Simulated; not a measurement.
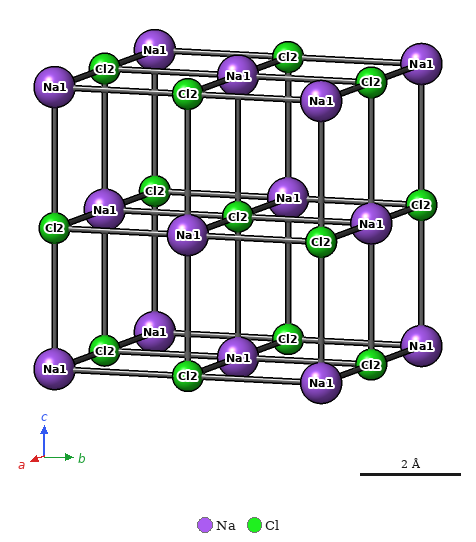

Fig. 1: The structure (ball-and-stick view of the cell 4 times as large as that of the calculation, set on its symmetry axes, seen slightly off an axis; atoms are numbered from 1 in the order of the input). An atom can appear more than once, as a periodic image.

**NaCl: single-point calculation**

- system: NaCl (2 atoms in the cell)
- method: DFT, PBEsol, plane waves, PAW, spin-polarised

The structure was made by a generator, so it may or may not be a known phase. Some settings of this run were made unusual or wrong on purpose. Figures and captions count atoms from 1; the log counts them from 0 in places.

**Input file**
```yaml
crystal:
  lattice:
    - [0.0, 2.8480437666, 2.8480437666]
    - [2.8480437666, 0.0, 2.8480437666]
    - [2.8480437666, 2.8480437666, 0.0]
  atoms:
    - { symbol: Na, position: [0.0, 0.0, 0.0] }
    - { symbol: Cl, position: [0.5, 0.5, 0.5] }
basis:
  ecutwfc: 420
kpoints:
  mp_grid: { grid: [8, 8, 8] }
hamiltonian:
  xc: pbesol
scf:
  occupations: { method: gaussian, width: 0.02 }
  max_iter: 60
output:
  forces: true
  eigenvalues: true
  stress: true
magnetization:
  spin_polarized: true
  initial_magnetization: 7
```

Hardware: 1 thread of Intel Xeon @ 2.70GHz, 189 GiB of memory available, shared host.

Launched with:
```bash
dft run input.yaml --threads 1 --pin off --max-ram 2560MiB --backend cpu --events-out ev --progress --plain --runs-dir out
```

**Output**
```
Engine: dft, x86_64-unknown-linux-gnu
Pseudopotentials: kind: paw
Pseudopotential: Na, paw, valence charge 9, recommended cutoff 420 eV (normal), Na.paw
Pseudopotential: Cl, paw, valence charge 7, recommended cutoff 420 eV (normal), Cl.paw
Functional definition: PBEsol
  exchange = pbesol_x
  correlation = pbesol_c
Crystal: 2 atoms, lattice volume = 46.203 Å³
Basis set: ecut = 420 eV, 893 PW (Γ), exchange–correlation on 54×54×54 points (8 copies of the dense FFT grid, shifted against one another)
Bands: 16, of which v1, the nominal top of the filled ones, is band 8 counted from 1 (7 counted from 0)
Symmetry: 48 space group operations
Space group: Fm-3m (ITA 225), of the structure as read, at distance tolerance 3.6e-5 Å
Magnetic group: BNS 225.116 (UNI 1618), of the structure as read, at distance tolerance 3.6e-5 Å
k-points: 29 of 512
Non-local potential: Na, projectors of the file, l = 0: 3, l = 1: 2, l = 2: 1
Non-local potential: Cl, projectors of the file, l = 0: 2, l = 1: 2, l = 2: 2
PAW form: soft (Blöchl's): semilocal exchange-correlation on the pseudo side does not see the compensation charge
PAW frozen core: Na, regenerated for the run's functional, and the local potential with it (the file was generated under x = pbe(κ = 0.804, μ = 0.2195149727645171), c = pbe(β = 0.06672455060314922))
PAW frozen core: Cl, regenerated for the run's functional, and the local potential with it (the file was generated under x = pbe(κ = 0.804, μ = 0.2195149727645171), c = pbe(β = 0.06672455060314922))
PAW one-centre angular grid: Na, 110 points (default); XC on 64 Gauss nodes
PAW one-centre angular grid: Cl, 110 points (default); XC on 64 Gauss nodes
Initial density: superposition of atomic densities (chi_scale 0.1, normalization cell, long waves kept (reshape's long-wave potential 0.00 eV rms))
Starting moments: Σ|m| = 7 μB on 2 of 2 sites
Initial wavefunctions: pseudopotential atomic-orbital guess
Functional: x = pbesol(κ = 0.804, μ = 0.12345679012345678), c = pbesol(β = 0.046)
SCF iter   1: F=—  HF=-2503.849008 eV  |F-HF|=—  |Δ(HF+E_count)|=         —  Δρ=2.64e-1 (↑1.97e-1 ↓2.64e-1)  dr2=1.93e1  dr2_m=2.06e1  M=7.000 μB ∫|m|=7.000 μB  β_m=1.00  ethr=3.10e-3  ⟨swp⟩=5.8  Hψ=5212  notcnv=0
preconditioner: auto → Kerker (q_TF=auto, 2.286 Å⁻¹)  [metal: Δε(μ)=0.011 eV  Ē_g=n/a eV  σ=0.020 eV  W_gap=0.29  n_scr=14 (ndim 8)  ℏωp=13.9 eV  f_vac=0.000  D(μ)=8.01/eV (n_scr^D=136)]
spin=Collinear: Kerker preconditioning applied to the charge; magnetization (m = ρ↑ − ρ↓) channel mixes plain (no charge-response kernel on spin).
SCF iter   2: F=—  HF=-2526.665075 eV  |F-HF|=—  |Δ(HF+E_count)|=         —  Δρ=1.10e-1 (↑9.68e-2 ↓1.10e-1)  dr2=7.30e-1  dr2_m=4.37e0  M=0.000 μB ∫|m|=0.434 μB  β_m=0.30  ethr=3.10e-3  ⟨swp⟩=3.0  Hψ=2419  notcnv=0  defer=89
Mixer restart at iter 2: flushing history
preconditioner: auto → none  [insulator: Δε(μ)=1.528 eV  Ē_g=14.593 eV  σ=0.020 eV  W_gap=1.00  n_scr=14 (ndim 8)  ℏωp=14.5 eV  f_vac=0.000  D(μ)=0.00/eV (n_scr^D=0)  ε∞_Penn≈2.0]
SCF iter   3: F=—  HF=-2533.411360 eV  |F-HF|=—  |Δ(HF+E_count)|=    6.75e0  Δρ=7.90e-2 (↑7.00e-2 ↓7.90e-2)  dr2=2.96e-1  dr2_m=2.30e0  M=0.000 μB ∫|m|=0.234 μB  β_m=0.30  ethr=3.10e-3  ⟨swp⟩=2.2  Hψ=1515  notcnv=0  defer=89
SCF iter   4: F=—  HF=-2537.489987 eV  |F-HF|=—  |Δ(HF+E_count)|=    4.08e0  Δρ=5.42e-2 (↑5.42e-2 ↓5.01e-2)  dr2=2.11e-2  dr2_m=1.15e0  M=0.000 μB ∫|m|=0.176 μB  β_m=0.30  ethr=1.85e-3  ⟨swp⟩=2.1  Hψ=1599  notcnv=0  defer=89
SCF iter   5: F=—  HF=-2538.970817 eV  |F-HF|=—  |Δ(HF+E_count)|=    1.48e0  Δρ=3.77e-2 (↑3.77e-2 ↓3.63e-2)  dr2=6.11e-3  dr2_m=5.78e-1  M=0.000 μB ∫|m|=0.133 μB  β_m=0.30  ethr=1.32e-4  ⟨swp⟩=2.3  Hψ=1701  notcnv=0  defer=89
SCF iter   6: F=—  HF=-2539.654975 eV  |F-HF|=—  |Δ(HF+E_count)|=   6.84e-1  Δρ=2.63e-2 (↑2.62e-2 ↓2.63e-2)  dr2=3.58e-4  dr2_m=2.92e-1  M=0.000 μB ∫|m|=0.101 μB  β_m=0.30  ethr=3.82e-5  ⟨swp⟩=2.6  Hψ=1839  notcnv=0  defer=89
Mixer restart at iter 6: flushing history
spin-set hold released at iteration 6 (site moments contracting): the magnetisation degrees of freedom join the quasi-Newton model from the next iteration; the mixer history was flushed
SCF iter   7: F=—  HF=-2539.971159 eV  |F-HF|=—  |Δ(HF+E_count)|=   3.16e-1  Δρ=1.87e-2 (↑1.87e-2 ↓1.87e-2)  dr2=1.04e-4  dr2_m=1.48e-1  M=0.000 μB ∫|m|=0.076 μB  β_m=0.65  ethr=2.24e-6  ⟨swp⟩=2.0  Hψ=1706  notcnv=0  defer=89
SCF iter   8: F=—  HF=-2540.277926 eV  |F-HF|=—  |Δ(HF+E_count)|=   3.07e-1  Δρ=1.01e-3 (↑1.01e-3 ↓5.95e-4)  dr2=9.88e-5  dr2_m=2.54e-4  M=0.000 μB ∫|m|=0.007 μB  β_m=0.72  ethr=6.53e-7  ⟨swp⟩=3.0  Hψ=2478  notcnv=0  defer=89
SCF iter   9: F=—  HF=-2540.278160 eV  |F-HF|=—  |Δ(HF+E_count)|=   2.33e-4  Δρ=3.33e-4 (↑2.46e-4 ↓3.33e-4)  dr2=2.64e-5  dr2_m=3.02e-5  M=0.000 μB ∫|m|=0.003 μB  β_m=0.75  ethr=6.17e-7  ⟨swp⟩=2.4  Hψ=1426  notcnv=0  defer=90
SCF iter  10: F=—  HF=-2540.278204 eV  |F-HF|=—  |Δ(HF+E_count)|=   4.44e-5  Δρ=1.05e-4 (↑9.24e-5 ↓1.05e-4)  dr2=1.01e-5  dr2_m=2.30e-6  M=0.000 μB ∫|m|=0.001 μB  β_m=0.70  ethr=1.65e-7  ⟨swp⟩=2.2  Hψ=1262  notcnv=0  defer=90
SCF iter  11: F=—  HF=-2540.278205 eV  |F-HF|=—  |Δ(HF+E_count)|=   3.68e-7  Δρ=2.56e-5 (↑2.56e-5 ↓9.14e-6)  dr2=2.03e-7  dr2_m=1.12e-7  M=0.000 μB ∫|m|=0.000 μB  β_m=0.66  ethr=6.34e-8  ⟨swp⟩=2.5  Hψ=1183  notcnv=0  defer=90
SCF iter  12: F=—  HF=-2540.278205 eV  |F-HF|=—  |Δ(HF+E_count)|=   1.02e-7  Δρ=8.84e-6 (↑8.31e-6 ↓8.84e-6)  dr2=6.25e-10  dr2_m=3.09e-8  M=0.000 μB ∫|m|=0.000 μB  β_m=0.83  ethr=6.25e-10  ⟨swp⟩=7.9  Hψ=4403  notcnv=0
SCF iter  13: F=—  HF=-2540.278205 eV  |F-HF|=—  |Δ(HF+E_count)|=   5.47e-8  Δρ=7.63e-7 (↑7.13e-7 ↓7.63e-7)  dr2=4.01e-12  dr2_m=2.29e-10  M=0.000 μB ∫|m|=0.000 μB  β_m=0.91  ethr=3.91e-12  ⟨swp⟩=3.4  Hψ=2369  notcnv=0
SCF iter  14: F=-2540.278205 eV  HF=-2540.278205 eV  |F-HF|=9.09e-13  |Δ(HF+E_count)|=  3.91e-10  Δρ=4.31e-8 (↑3.39e-8 ↓4.31e-8)  dr2=6.71e-14  dr2_m=6.10e-13  M=0.000 μB ∫|m|=0.000 μB  ethr=1.00e-12  ⟨swp⟩=2.9  Hψ=1581  notcnv=0
SCF 1 converged in 14 iterations: F = -2540.278205 eV  dr2 = 6.71e-14
  greatest PAW one-centre occupation: 0.999 electrons in one spin orbital (limit 2), on the Na atom at site 0 (counted from 0), in its partial waves of l = 0
```

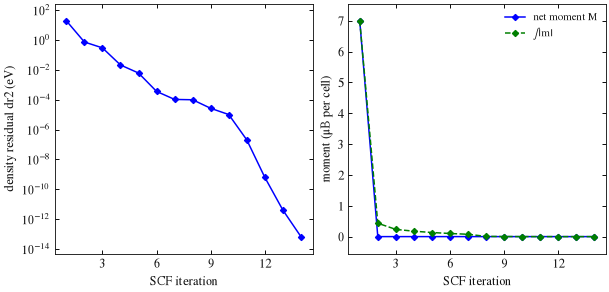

Fig. 2: Convergence of the self-consistent field: density residual dr2 and magnetic moment against the SCF iteration. The residual falls at every step. The net moment goes from 7.0 to 0.0 μB per cell, and ∫|m| falls to zero.

```
WARN: the starting moments were not kept: the SCF closed with an absolute magnetisation of 5.4e-7 μB, where they sum to 7 μB in size (2 sites). That is at most 0.1 of that sum. Measured as dr2_m measures the in/out step, that magnetisation stands 6.0e-14 eV from none, at or under the dr2_threshold of 1.0e-7 eV: it is no larger than a step whose dr2_m would equal this threshold. The system may hold no moment; this SCF shows only that its start led to no more than that. To try another start: raise the starting moments (crystal.atoms[].spin, magnetization.per_species, magnetization.initial_magnetization, or on a non-collinear deck that types none of these the spinor_matrix: blocks that start its atoms; where the total moment is fixed, keep their sum and leave initial_magnetization as it is; typed ones take the place of any that the run laid by itself, positive ones on a crystal's lanthanoids without a Hubbard term where scf.initial_density.shell_occupations: [] is typed) or, if the notice of its spin-set hold's release reads "site moments contracting" or "site moments show no strong build", lengthen the hold (scf.mixing.spin_hold: { on: { confirm: 4 } }). Each may lead to a state that holds a moment. A second SCF, from the converged charge density, with the starting moments and any scf.initial_density.shell_occupations laid on it anew, would have followed, and was not run: the deck does not ask for one (magnetization.retry_lost_moments is false, the default). To let it run, set magnetization.retry_lost_moments: true and run the deck again, where that key's refused combinations let it; where memory then withholds it, that run's warning says so.
SCF converged after 14 iterations
Magnetization: 0.0000 μB (8.0000 up, 8.0000 down)
Absolute magnetization: 0.0000 μB (∫|ρ↑−ρ↓|, with the PAW one-centre terms)
Spin contamination: 0.0000 ħ² per cell (⟨S²⟩ above its minimum at these occupations)
Per-site moments (μB) at R_I (Å): [(-2.3737776713735924e-8, 1.1748180537225001), (2.459895479494411e-7, 1.1748180537225001)]
Free energy (F): -2540.278205 eV
Harris-Foulkes:  -2540.278205 eV  (|F-HF|=9.09e-13)
Internal energy: -2540.278205 eV  (E = F + TS)
E sigma→0 (E₀):  -2540.278205 eV
Fermi energy:    3.242442 eV
--- Per-component energies (eV) ---
  E_band       = -237.668415
  E_kinetic    = 282.134223
  E_local      = -1543.891699  (includes V_loc(G=0)·N_el)
  E_nonlocal   = 144.733067
  E_hartree    = 543.639163
  E_xc         = -144.770963
  E_vxc        = -171.543732  (∫ρ·V_xc dr)
  E_paw        = -895.319540  (= ΣΔE_a)
  E_vpaw       = -36.378671  (= ΣTr[D̂ρ^β])
  E_aug_tail   = 0.000066  (compensation charges beyond the density's cutoff)
  E_ewald      = -926.935647
  E_core_change = 0.133126  (= ΣΔE_core)
  E_smearing   = -0.000000  (= −TS)
  E_closure    = -0.000000  (closes the sum)
  Σ components = -2540.278205   (vs F -2540.278205, Δ=0.00e0)
--- Forces (eV/Å), atoms counted from 1 ---
  atom   1  Na    -0.00000000     0.00000000    -0.00000000
  atom   2  Cl     0.00000000    -0.00000000     0.00000000
  max |Σ_I F_I| component: 5.36e-30 eV/Å
--- Stress (GPa, compression-positive) ---
       -1.148337      -0.000000       0.000000
       -0.000000      -1.148337      -0.000000
        0.000000      -0.000000      -1.148337
  P = ⅓ Tr σ = -1.1483 GPa (-11.483 kbar)
--- Band table (eV; the first three rows and the last of 58) ---
  k-point 0 ↑: bands = ["-47.8107", "-19.8872", "-19.8872", "-19.8872", "-11.7480", "0.8274", "0.8274", "0.8274", "5.6574", "11.6984", "11.6984", "11.6984", "13.7776", "13.7776", "15.3145", "17.5431"]
  k-point 1 ↑: bands = ["-47.8106", "-19.8911", "-19.8875", "-19.8875", "-11.7043", "0.4643", "0.7884", "0.7884", "6.1485", "11.1530", "11.8817", "11.8817", "13.5230", "13.5230", "16.2142", "17.4062"]
  k-point 2 ↑: bands = ["-47.8104", "-19.9005", "-19.8882", "-19.8882", "-11.5959", "-0.2468", "0.6973", "0.6973", "7.1187", "10.5698", "11.9548", "11.9548", "13.7302", "13.7302", "16.0820", "19.2446"]
  k-point 28 ↓: bands = ["-47.8098", "-19.9001", "-19.9001", "-19.8964", "-11.3732", "-0.3312", "-0.3312", "0.0976", "9.4282", "10.2454", "10.2454", "11.8597", "16.1062", "16.1062", "16.6191", "17.3121"]
```

**What the run reported**

```csv
quantity,value
outcome,converged
space group (tolerance 0.01 Å),Fm-3m (225)
electrons treated,16
free energy,−2540.2782 eV
Fermi energy,3.242 eV
gap on the k-point mesh,4.83 eV
net moment of the cell,0.00 μB
integrated absolute moment,0.00 μB
pressure,−1.15 GPa
largest force (length of the vector),under 0.001 eV/Å
wall time,2.8 s
peak memory,0.31 GiB
```

**Remarks**

A setting was made wrong on purpose: an impossible spin (`magnetization`). It hardly changed the energy here: the run converged to that of the sound run within 1 meV per atom. The program warns: some starting moments were not kept.
